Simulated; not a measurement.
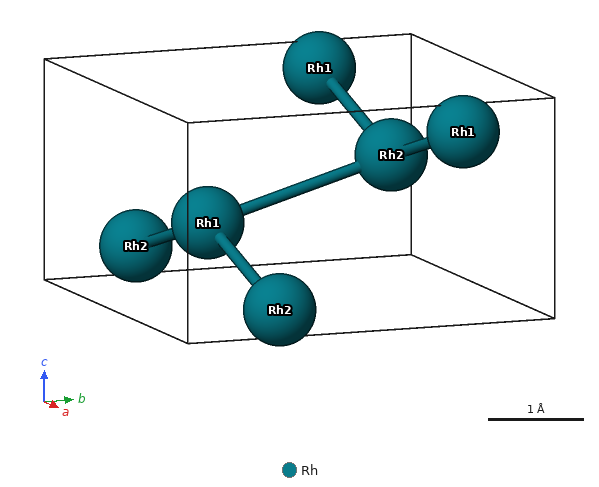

Fig. 1: The structure of run 1 (ball-and-stick view of the cell 2 times as large as that of the calculation, set on its symmetry axes, seen slightly off an axis; atoms are numbered from 1 in the order of the input). An atom can appear more than once, as a periodic image. Near neighbours in the periodic cell (some may lie outside the picture): Rh has 6 Rh at 2.16 to 2.36 Å.

**Two runs on Rh**

System: Rh (I4₁/amd, 2 atoms in the cell).
Method of run 1: DFT, PBE, PAW with the program's default frozen-core files, scalar-relativistic, no spin polarisation.

Its volume is 0.65 times that of the source entry. Text and figures count atoms from 1; the logs count them from 0 in places.

### Input file, run 1
```yaml
crystal:
  lattice:
    - [-2.0741389566, 2.0741389566, 1.1798520338]
    - [2.0741389566, -2.0741389566, 1.1798520338]
    - [2.0741389566, 2.0741389566, -1.1798520338]
  atoms:
    - { symbol: Rh, position: [-0.375, -0.125, -0.25] }
    - { symbol: Rh, position: [0.375, 0.125, 0.25] }
kpoints:
  mp_grid: { grid: [18, 18, 18] }
scf:
  occupations: { method: fermi_dirac, width: 0.08 }
hamiltonian:
  xc: pbe
  pseudopotentials: { kind: paw }
output:
  forces: true
  stress: true
  write_density: true
  write_potential: true
  elf: true
  volumetric_format: npy
relax:
  f_tol: 0.005
  max_steps: 30
  cell: { stress_tol: 0.27, fix: [volume] }
```

Command:
```bash
dft run input.yaml --threads 1 --pin off --max-ram 2048MiB --backend cpu --events-out ev --progress --plain --runs-dir out
```

Hardware: 1 thread of Arm Neoverse V1, 24 GiB of memory available, shared host.

### Output, shortened to warnings, some set-up lines, iterations and results (run 1)
```
Basis set: ecut = 420 eV, 383 PW (Γ), exchange–correlation on 48×48×48 points (8 copies of the dense FFT grid, shifted against one another)
Symmetry: 16 space group operations
k-points: 480 of 5832
Initial density: superposition of atomic densities (neutral atoms: chi_scale 0, normalization atom), corrected by the library's trained network
[...]
SCF iter   1: F=—  HF=-12799.019537 eV  |F-HF|=—  |Δ(HF+E_count)|=         —  Δρ=1.71e-2  dr2=2.01e-2  ethr=1.77e-3  ⟨swp⟩=5.3  Hψ=43746  notcnv=0
SCF iter   2: F=—  HF=-12799.011373 eV  |F-HF|=—  |Δ(HF+E_count)|=   8.16e-3  Δρ=9.18e-3  dr2=6.42e-3  ethr=5.92e-5  ⟨swp⟩=1.1  Hψ=14282  notcnv=0
SCF iter   3: F=—  HF=-12799.007579 eV  |F-HF|=—  |Δ(HF+E_count)|=   3.79e-3  Δρ=1.12e-3  dr2=5.77e-5  ethr=1.89e-5  ⟨swp⟩=2.6  Hψ=17403  notcnv=0
SCF iter   4: F=—  HF=-12799.007592 eV  |F-HF|=—  |Δ(HF+E_count)|=   1.30e-5  Δρ=2.70e-4  dr2=4.92e-6  ethr=1.70e-7  ⟨swp⟩=2.5  Hψ=18757  notcnv=0
SCF iter   5: F=—  HF=-12799.007590 eV  |F-HF|=—  |Δ(HF+E_count)|=   1.79e-6  Δρ=3.66e-5  dr2=1.02e-7  ethr=1.45e-8  ⟨swp⟩=2.3  Hψ=17893  notcnv=0
[... 32 lines ...]
SCF iter   6: F=-12799.049949 eV  HF=-12799.049949 eV  |F-HF|=3.64e-12  |Δ(HF+E_count)|=  1.82e-12  Δρ=1.31e-8  dr2=1.45e-14  ethr=1.00e-12  ⟨swp⟩=1.0  Hψ=10080  notcnv=0
SCF iter   7: F=-12799.049949 eV  HF=-12799.049949 eV  |F-HF|=1.82e-12  |Δ(HF+E_count)|=    0.00e0  Δρ=3.20e-9  dr2=6.26e-16  ethr=1.00e-12  ⟨swp⟩=1.0  Hψ=10080  notcnv=0
SCF iter   8: F=-12799.049949 eV  HF=-12799.049949 eV  |F-HF|=0.00e0  |Δ(HF+E_count)|=  1.82e-12  Δρ=1.02e-9  dr2=8.63e-17  ethr=1.00e-12  ⟨swp⟩=3.2  Hψ=31536  notcnv=0
SCF 5 converged in 8 iterations: F = -12799.049949 eV  dr2 = 8.63e-17
relax step   5: F+E_penalty+E_count = -12799.04994898 eV  Δ(F+E_penalty+E_count) = -2.421e-5 eV  max|allowed force component| = 6.939e-18 eV/Å  Δτ_max = 0.0000 Å  P = …
basis re-selected at this cell: Δ(F+E_penalty+E_count) = -2.421e-5 eV, ΔP = -0.004 GPa vs the last step (what re-selecting the basis moved, of the pressure what is left beyond the Pulay correction that the steps carried, after the strain that the cell walked since its last selection, with what the …
SCF converged after 8 iterations
Free energy (F): -12799.049949 eV
Harris-Foulkes:  -12799.049949 eV  (|F-HF|=0.00e0)
Internal energy: -12799.013311 eV  (E = F + TS)
E sigma→0 (E₀):  -12799.031630 eV
Entropy (-TS):   -0.036638 eV (-18.319 meV/atom)
Fermi energy:    32.573599 eV
--- Per-component energies (eV) ---
  E_band       = 128.915511
  E_kinetic    = 1187.326931
  E_local      = -2504.164384  (includes V_loc(G=0)·N_el)
  E_nonlocal   = 723.259614
  E_hartree    = 923.421955
  E_xc         = -454.716767
  E_vxc        = -572.088777  (∫ρ·V_xc dr)
  E_paw        = -7181.043056  (= ΣΔE_a)
  E_vpaw       = -552.263561  (= ΣTr[D̂ρ^β])
  E_aug_tail   = 0.001777  (compensation charges beyond the density's cutoff)
  E_ewald      = -5493.099381
  E_smearing   = -0.036638  (= −TS)
  E_closure    = 0.000000  (closes the sum)
  Σ components = -12799.049949   (vs F -12799.049949, Δ=0.00e0)
--- Forces (eV/Å), atoms counted from 1 ---
  atom   1  Rh     0.00000000    -0.00000000     0.00000000
  atom   2  Rh    -0.00000000     0.00000000     0.00000000
  max |Σ_I F_I| component: 1.39e-17 eV/Å
--- Stress (GPa, compression-positive) ---
      251.929448       0.000000       0.000000
        0.000000     251.929448       0.000000
        0.000000       0.000000     251.902612
  P = ⅓ Tr σ = 251.9205 GPa (2519.205 kbar)
--- Relaxed structure (4 steps of the walk, 4 accepted, 1 SCFs on fresh bases) ---
  F+E_penalty+E_count = -12799.04994898 eV   max|allowed force component| = 6.939e-18 eV/Å   (the final SCF, on the basis selected at the relaxed cell)
  cell:  # Å, volume = 20.3031 Å³
    - [-2.093205843348111, 2.093205843348111, 1.15845552629297]
    - [2.093205843348111, -2.093205843348111, 1.15845552629297]
    - [2.093205843348111, 2.093205843348111, -1.15845552629297]
  atoms:
    - { symbol: Rh, position: [-0.37499999999999994, -0.12500000000000003, -0.24999999999999997] }
    - { symbol: Rh, position: [0.37499999999999994, 0.12500000000000003, 0.24999999999999997] }
```

For run 2 the input was changed thus:
```diff
-  occupations: { method: fermi_dirac, width: 0.08 }
+  occupations: { method: tetrahedron }
-  write_density: true
-  write_potential: true
-  elf: true
-  volumetric_format: npy
```

Predict how the results change.

The energy of run 2 (smearing taken to zero) is 0.28 meV per atom higher, which measures how much it depends on this numerical setting. The SCF takes 22 iterations over all geometry steps against 32.

### Output, shortened to warnings, some set-up lines, iterations and results (run 2)
```
Warning: relax: with tetrahedron occupations the Hellmann–Feynman forces and the energy need not agree along the walk (scf.occupations.method in the input reference, under Limitations); prefer a smearing scheme for the relaxation and re-run the relaxed geometry with tetrahedron occupations for the final energies/DOS
Warning: output.forces, output.stress, relax.cell or npt_langevin: where a Kohn–Sham band that disperses or a degenerate level is filled in part under the method tetrahedron, the forces or the stress that this run publishes need not agree with its energy (scf.occupations.method in the input reference, under Limitations); prefer a smearing scheme for the forces or the stress
Basis set: ecut = 420 eV, 383 PW (Γ), exchange–correlation on 48×48×48 points (8 copies of the dense FFT grid, shifted against one another)
Symmetry: 16 space group operations
k-points: 480 of 5832
Initial density: superposition of atomic densities (neutral atoms: chi_scale 0, normalization atom), corrected by the library's trained network
[...]
SCF iter   1: F=—  HF=-12799.001008 eV  |F-HF|=—  |Δ(HF+E_count)|=         —  Δρ=1.78e-2  dr2=2.16e-2  ethr=1.77e-3  ⟨swp⟩=6.0  Hψ=44330  notcnv=0
SCF iter   2: F=—  HF=-12798.992281 eV  |F-HF|=—  |Δ(HF+E_count)|=   8.73e-3  Δρ=9.28e-3  dr2=6.21e-3  ethr=6.36e-5  ⟨swp⟩=2.1  Hψ=16057  notcnv=0  defer=40
SCF iter   3: F=—  HF=-12798.989031 eV  |F-HF|=—  |Δ(HF+E_count)|=   3.25e-3  Δρ=1.15e-3  dr2=6.38e-5  ethr=1.83e-5  ⟨swp⟩=2.6  Hψ=17905  notcnv=0  defer=40
SCF iter   4: F=—  HF=-12798.989029 eV  |F-HF|=—  |Δ(HF+E_count)|=   1.60e-6  Δρ=4.49e-4  dr2=2.81e-5  ethr=1.88e-7  ⟨swp⟩=2.4  Hψ=20320  notcnv=0  defer=40
SCF iter   5: F=—  HF=-12798.989035 eV  |F-HF|=—  |Δ(HF+E_count)|=   6.05e-6  Δρ=7.79e-5  dr2=3.40e-7  ethr=8.26e-8  ⟨swp⟩=2.1  Hψ=18397  notcnv=0  defer=40
[... 20 lines ...]
SCF iter   2: F=—  HF=-12799.031062 eV  |F-HF|=—  |Δ(HF+E_count)|=   1.12e-6  Δρ=3.42e-5  dr2=2.49e-8  ethr=5.82e-10  ⟨swp⟩=2.6  Hψ=18137  notcnv=0
SCF iter   3: F=—  HF=-12799.031062 eV  |F-HF|=—  |Δ(HF+E_count)|=   1.07e-8  Δρ=9.75e-6  dr2=1.87e-9  ethr=7.31e-11  ⟨swp⟩=2.4  Hψ=16954  notcnv=0
SCF iter   4: F=-12799.031062 eV  HF=-12799.031062 eV  |F-HF|=1.82e-11  |Δ(HF+E_count)|=   5.56e-9  Δρ=9.43e-7  dr2=3.42e-11  ethr=1.72e-12  ⟨swp⟩=5.0  Hψ=36998  notcnv=0
SCF 4 converged in 4 iterations: F = -12799.031062 eV  dr2 = 3.42e-11
relax step   4: F+E_penalty+E_count = -12799.03106202 eV  Δ(F+E_penalty+E_count) = -2.116e-5 eV  max|allowed force component| = 6.939e-18 eV/Å  Δτ_max = 0.0000 Å  P = …
basis re-selected at this cell: Δ(F+E_penalty+E_count) = -2.116e-5 eV, ΔP = -0.004 GPa vs the last step (what re-selecting the basis moved, of the pressure what is left beyond the Pulay correction that the steps carried, after the strain that the cell walked since its last selection, with what the …
SCF converged after 4 iterations
Stability not checked: this state was not tested for a lower state beside it, because cold or Methfessel-Paxton smearing, or corrected tetrahedra, fill the levels in a way that the test cannot read (fill_not_monotonic; see scf.lower_state_search)
Free energy (F): -12799.031062 eV
Harris-Foulkes:  -12799.031062 eV  (|F-HF|=1.82e-11)
Internal energy: -12799.031038 eV  (E = F + TS)
E sigma→0 (E₀):  -12799.031062 eV
Entropy (-TS):   -0.000024 eV (-0.012 meV/atom)
Fermi energy:    32.595212 eV
--- Per-component energies (eV) ---
  E_band       = 128.920708
  E_kinetic    = 1187.344245
  E_local      = -2504.246158  (includes V_loc(G=0)·N_el)
  E_nonlocal   = 723.245471
  E_hartree    = 923.468067
  E_xc         = -454.721621
  E_vxc        = -572.095119  (∫ρ·V_xc dr)
  E_paw        = -7181.043585  (= ΣΔE_a)
  E_vpaw       = -552.265754  (= ΣTr[D̂ρ^β])
  E_aug_tail   = 0.001776  (compensation charges beyond the density's cutoff)
  E_ewald      = -5493.079232
  E_smearing   = -0.000024  (= −TS)
  E_closure    = 0.000000  (closes the sum)
  Σ components = -12799.031062   (vs F -12799.031062, Δ=0.00e0)
--- Forces (eV/Å), atoms counted from 1 ---
  atom   1  Rh     0.00000000    -0.00000000     0.00000000
  atom   2  Rh     0.00000000     0.00000000     0.00000000
  max |Σ_I F_I| component: 1.39e-17 eV/Å
--- Stress (GPa, compression-positive) ---
      251.912657       0.000000       0.000000
        0.000000     251.912657      -0.000000
        0.000000       0.000000     251.612326
  P = ⅓ Tr σ = 251.8125 GPa (2518.125 kbar)
--- Relaxed structure (3 steps of the walk, 3 accepted, 1 SCFs on fresh bases) ---
  F+E_penalty+E_count = -12799.03106202 eV   max|allowed force component| = 6.939e-18 eV/Å   (the final SCF, on the basis selected at the relaxed cell)
  cell:  # Å, volume = 20.3031 Å³
    - [-2.0928111895382178, 2.0928111895382178, 1.1588924811379544]
    - [2.0928111895382178, -2.0928111895382178, 1.1588924811379544]
    - [2.0928111895382178, 2.0928111895382178, -1.1588924811379544]
[...]
```

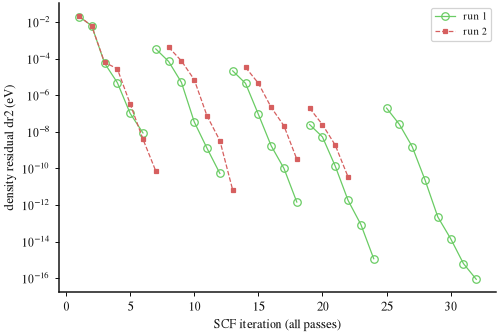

Fig. 2: Convergence of the two runs: density residual dr2 against the SCF iteration. A break in a curve parts two SCF passes. Run 1 takes 32 iterations in all, and run 2 takes 22.

### The two runs side by side

```tsv
quantity	run 1	run 2
outcome	converged	converged
free energy per atom (eV)	−6399.5250	−6399.5155
energy per atom, smearing taken to zero (eV)	−6399.5158	−6399.5155
pressure (GPa)	251.92	251.81
largest force (eV/Å)	0.000	0.000
SCF iterations	32	22
irreducible k-points	480	480
wall time (shared host)	54 s	40 s
```

For both runs: The cell is under a pressure of 252 GPa at this level, so it is not at its volume of zero pressure. For run 2: Warnings: forces and stress from tetrahedron occupations may miss the slope of the energy.
